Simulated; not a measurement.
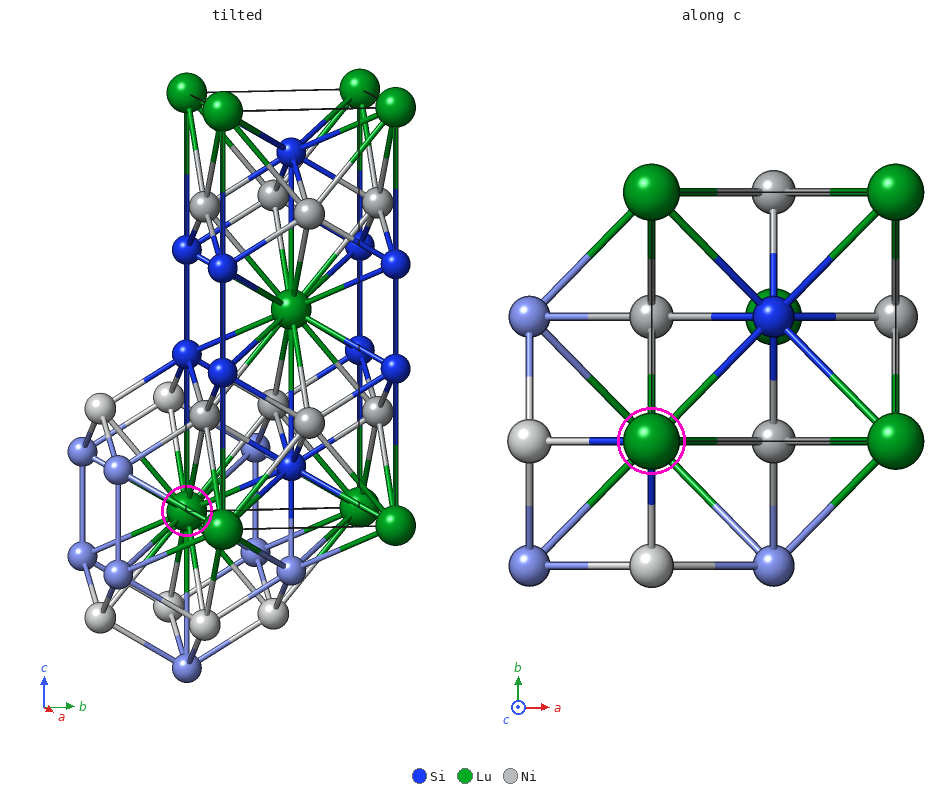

Ball-and-stick representation of a periodic structure, projected slightly off an axis and along the c axis. The edges of the drawn cell (a repeat of the simulation cell) are marked. The neighbours of the ringed atom that lie outside the box are added in fainter colours.

The lattice constants are a = 3.92 Å, b = 4.00 Å, c = 9.51 Å, α = 90.00°, β = 90.00°, γ = 90.00°.

Bonds shown: Lu–Ni up to 3.50 Å, Lu–Si up to 3.83 Å, Ni–Si up to 2.89 Å, Si–Si up to 2.58 Å (cut-off distances).

Question: Which compound is drawn?

Answer: LuSi2Ni2. The cell holds 2 Lu, 4 Si, 4 Ni, counting shared atoms by their share.

Question: Identify the circled atom and its coordination.

Answer: It is a lutetium atom, bonded to ten Si and eight Ni (about 3.0 to 3.6 Å to Si, 3.1 Å to Ni).

Question: How many neighbours does Si have, and of what kind?

Answer: Each Si has five Lu, four Ni and one Si (about 3.0 to 3.6 Å to Lu, 2.3 Å to Ni, 2.4 Å to Si).

Question: How far does the bonding extend?

Answer: The bonds build a three-dimensional framework.

Question: What pseudo-symmetry does the cell have?

Answer: Strictly the space group is Immm (No. 71, within 0.01 Å). It is a distorted form of a body-centred tetragonal structure, space group I4/mmm (No. 139) within 0.25 Å: ThCr₂Si₂ type.

It goes back to a structure type known for this compound. The cell was then strained or its atoms displaced on purpose. It was the input of a calculation with the program.

Timing: the PBE single point behind this (5 atoms in its input) took 48 s of wall time on 4 threads of Arm Neoverse V1, with a peak memory of 1 GiB. The command was `dft run input.yaml --threads 4 --pin off --max-ram 8192MiB --backend cpu --events-out ev --progress --plain --runs-dir out`. The host was shared, so the time is rough. The program was a development build.
